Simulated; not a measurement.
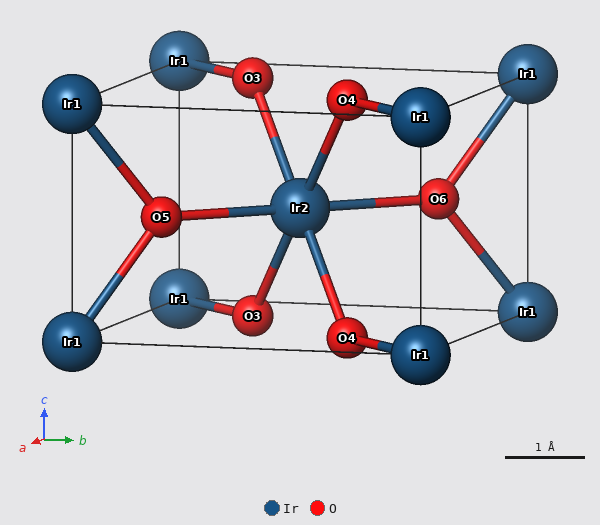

**Figure 1.** The structure as given in the input (ball-and-stick view of the cell of the calculation, seen slightly off an axis; atoms are numbered from 1 in the order of the input). Near neighbours in the crystal (not all of them lie inside the picture): Ir has 6 O at 2.00 Å; O has 3 Ir at 2.00 Å.

**IrO2: a failed or faulty run and its cure**

System: IrO2 (6 atoms in the cell).
Method of run A: DFT, r2SCAN, plane waves, norm-conserving potentials, spin-orbit coupling, Ueff = 2.1 eV on Ir d.

The structure is a generated one, with these elements put on the sites of a known structure type; it need not be a known phase. Text and figures count atoms from 1; the logs count them from 0 in places.

**The input, run A**
```yaml
crystal:
  lattice:
    - [4.66035894, 0.0, 0.0]
    - [0.0, 4.66035894, 0.0]
    - [0.0, 0.0, 3.06349476]
  atoms:
    - { symbol: Ir, position: [0.0, 0.0, 0.0], spin: 0.3 }
    - { symbol: Ir, position: [0.5, 0.5, 0.5], spin: 0.3 }
    - { symbol: O, position: [0.304, 0.304, 0.0] }
    - { symbol: O, position: [0.696, 0.696, 0.0] }
    - { symbol: O, position: [0.804, 0.196, 0.5] }
    - { symbol: O, position: [0.196, 0.804, 0.5] }
kpoints:
  mp_grid: { grid: [4, 4, 6], shift: [0, 0, 0] }
magnetization:
  spin_polarized: true
  spin_orbit: true
scf:
  occupations: { method: fermi_dirac }
  max_iter: 80
hamiltonian:
  pseudopotentials: { kind: nc }
  xc: r2scan
  hubbard:
    projectors: all-electron-ortho-atomic
    sites: [{ species: Ir, l: d, u_eff: 2.1 }]
basis:
  ecutwfc: 500
output:
  forces: true
  stress: true
  eigenvalues: true
```

Launched with:
```bash
dft run input.yaml --threads 1 --pin off --max-ram 2560MiB --backend cpu --events-out ev --progress --plain --runs-dir out
```

Hardware: 1 CPU thread, shared host.

**Output (run A)**
```
Error: 2 input errors — fix all and re-run
  1. inconsistent input (magnetization.spin_orbit, magnetization.noncollinear): true requires noncollinear: true — spin–orbit coupling acts on 2-spinor wavefunctions; set both flags
  2. inconsistent input (magnetization.spin_orbit, hamiltonian.pseudopotentials.kind): true requires a fully-relativistic hamiltonian.pseudopotentials.kind (nc_fr or paw_fr), or kind: all_electron without datasets and paw, which then solves Dirac's equation on LAPW. paw_fr resolves this project's PAW files (source: dft) by j as it reads them
```

Q: Diagnose this run and give a change of the input that cures it.

A: The input was spoiled on purpose: spin-orbit coupling on scalar files (`magnetization` and `hamiltonian.pseudopotentials`). The program refused the input: “2 input errors — fix all and re-run 1. inconsistent input (magnetization.spin_orbit, magnetization.noncollinear): true requires noncollinear: true — spin–orbit coupling acts on 2-spinor wavefunctions; set both flags 2 …”

A run of the same system that converges differs from this input as follows (lines with − go, lines with + come):
```diff
-  spin_orbit: true
-  max_iter: 80
-  pseudopotentials: { kind: nc }
+  pseudopotentials: { kind: paw }
```

**Output, shortened to warnings, some set-up lines, iterations and results (run B)**
```
Basis set: ecut = 500 eV, 1683 PW (Γ), exchange–correlation on 144×144×96 points (64 copies of the dense FFT grid, shifted against one another)
Symmetry: 16 space group operations
k-points: 24 of 96
Initial density: superposition of atomic densities (chi_scale 0.1, normalization cell, long waves kept (reshape's long-wave potential 0.00 eV rms))
[...]
SCF iter   1: F=—  HF=-26162.112898 eV  |F-HF|=—  |Δ(HF+E_count)|=         —  Δρ=5.17e-2 (↑4.67e-2 ↓5.17e-2)  dr2=2.79e0  dr2_τ=1.61e-1  dr2_m=4.31e-2  M=0.307 μB ∫|m|=0.349 …
SCF iter   2: F=—  HF=-26162.833134 eV  |F-HF|=—  |Δ(HF+E_count)|=   7.20e-1  Δρ=3.65e-2 (↑3.51e-2 ↓3.65e-2)  dr2=1.09e0  dr2_τ=2.46e-2  dr2_m=2.30e-2  M=0.329 μB ∫|m|=0.358 …
SCF iter   3: F=—  HF=-26163.254260 eV  |F-HF|=—  |Δ(HF+E_count)|=   4.21e-1  Δρ=2.12e-2 (↑2.12e-2 ↓2.05e-2)  dr2=3.72e-1  dr2_τ=7.96e-3  dr2_m=1.27e-2  M=0.346 μB ∫|m|=0.368 …
SCF iter   4: F=—  HF=-26163.503778 eV  |F-HF|=—  |Δ(HF+E_count)|=   2.50e-1  Δρ=5.99e-3 (↑5.99e-3 ↓4.78e-3)  dr2=3.25e-2  dr2_τ=2.02e-3  dr2_m=7.30e-3  M=0.355 μB ∫|m|=0.372 …
SCF iter   5: F=—  HF=-26163.606973 eV  |F-HF|=—  |Δ(HF+E_count)|=   1.03e-1  Δρ=6.00e-3 (↑2.68e-3 ↓6.00e-3)  dr2=2.86e-2  dr2_τ=9.23e-4  dr2_m=4.69e-3  M=0.365 μB ∫|m|=0.379 …
[... 19 lines ...]
SCF iter  25: F=—  HF=-26163.731865 eV  |F-HF|=—  |Δ(HF+E_count)|=   2.99e-6  Δρ=1.51e-5 (↑1.31e-5 ↓1.51e-5)  dr2=1.71e-7  dr2_τ=6.65e-9  dr2_m=2.78e-8  M=1.263 μB ∫|m|=1.305 …
SCF iter  26: F=—  HF=-26163.731866 eV  |F-HF|=—  |Δ(HF+E_count)|=   1.15e-6  Δρ=1.24e-5 (↑8.93e-6 ↓1.24e-5)  dr2=9.79e-8  dr2_τ=4.94e-9  dr2_m=2.63e-8  M=1.262 μB ∫|m|=1.304 …
SCF iter  27: F=-26163.731867 eV  HF=-26163.731867 eV  |F-HF|=2.74e-8  |Δ(HF+E_count)|=   3.17e-7  Δρ=4.68e-6 (↑3.42e-6 ↓4.68e-6)  dr2=1.89e-8  dr2_τ=5.58e-10  dr2_m=2.53e-9  …
SCF iter  28: F=-26163.731867 eV  HF=-26163.731867 eV  |F-HF|=1.46e-8  |Δ(HF+E_count)|=   2.09e-8  Δρ=2.83e-6 (↑2.83e-6 ↓2.75e-6)  dr2=9.92e-9  dr2_τ=2.19e-10  dr2_m=3.50e-10 …
SCF 1 converged in 28 iterations: F = -26163.731867 eV  dr2 = 9.92e-9
this state was not tested for a lower state beside it, because the mixer in use, unlike msr1, does not test its closes by its own steps (another_mixer; see scf.mixing.algorithm and scf.lower_state_search)
SCF converged after 28 iterations
Magnetization: 1.2619 μB (29.6309 up, 28.3691 down)
Absolute magnetization: 1.3057 μB (∫|ρ↑−ρ↓|, with the PAW one-centre terms)
Spin contamination: 0.0052 ħ² per cell (⟨S²⟩ above its minimum at these occupations)
Per-site moments (μB) at R_I (Å): [(0.2616932158083565, 0.8264791494367275), (0.26169321580835697, 0.8264791494367276), (0.13290822300860902, 0.8264791494367275), (0.1329082230086091, 0.8264791494367276), (0.13290822300860902, 0.8264791494367276), (0.13290822300860922, 0.8264791494367276)]
Free energy (F): -26163.731867 eV
Harris-Foulkes:  -26163.731867 eV  (|F-HF|=1.46e-8)
Internal energy: -26163.659214 eV  (E = F + TS)
E sigma→0 (E₀):  -26163.695540 eV
Entropy (-TS):   -0.072653 eV (-12.109 meV/atom)
Fermi energy:    12.841792 eV
--- Per-component energies (eV) ---
  E_band       = -563.105765
  E_kinetic    = 1941.532880
  E_local      = -4628.517516  (includes V_loc(G=0)·N_el)
  E_nonlocal   = 339.303676
  E_hartree    = 1714.316889
  E_xc         = -797.265112
  E_vxc        = -1076.723096  (∫ρ·V_xc dr)
  E_hubbard    = 3.024042  (on-site DFT+U / exact-exchange correction)
  E_vhub       = -8.740926  (the Hubbard potential's part of the band-sum identity)
  E_paw        = -19138.145968  (= ΣΔE_a)
  E_vpaw       = -624.935534  (= ΣTr[D̂ρ^β])
  E_aug_tail   = 0.004301  (compensation charges beyond the density's cutoff)
  E_vtau       = 66.335005  (kinetic-family band-sum trace: ∫τ·v_τ [+ j·A + Jᵃ·Aᵃ] dr)
  E_ewald      = -5597.150855
  E_core_change = -0.761551  (= ΣΔE_core)
  E_smearing   = -0.072653  (= −TS)
  E_closure    = -0.000000  (closes the sum)
  Σ components = -26163.731867   (vs F -26163.731867, Δ=0.00e0)
--- Forces (eV/Å), atoms counted from 1 ---
  atom   1  Ir     0.00000000    -0.00000000     0.00000000
  atom   2  Ir     0.00000000     0.00000000     0.00000000
  atom   3  O     -0.08729235    -0.08729235     0.00000000
  atom   4  O      0.08729235     0.08729235     0.00000000
  atom   5  O     -0.08729235     0.08729235     0.00000000
  atom   6  O      0.08729235    -0.08729235     0.00000000
  max |Σ_I F_I| component: 2.78e-17 eV/Å
--- Stress (GPa, compression-positive) ---
      -12.632081       0.000000       0.000000
        0.000000     -12.632081       0.000000
        0.000000       0.000000       4.923235
  P = ⅓ Tr σ = -6.7803 GPa (-67.803 kbar)
Occupation matrices written to [file]
```

**The two runs side by side**

| quantity | run A | run B |
| --- | --- | --- |
| outcome | refused | converged |
| free energy per atom (eV) | – | −4360.6220 |
| net moment of the cell (μB) | – | 1.26 |
| absolute moment of the cell (μB) | – | 1.31 |
| pressure (GPa) | – | −6.78 |
| volume per atom (Å³) | – | 11.09 |
| largest force (eV/Å) | – | 0.123 |
| SCF iterations | – | 28 |
| irreducible k-points | – | 24 |
| plane waves at Γ | – | 1683 |

Notes on run B: Warnings of the run: the state was not tested for a lower one. Spin–orbit coupling is left out, which matters for Ir.
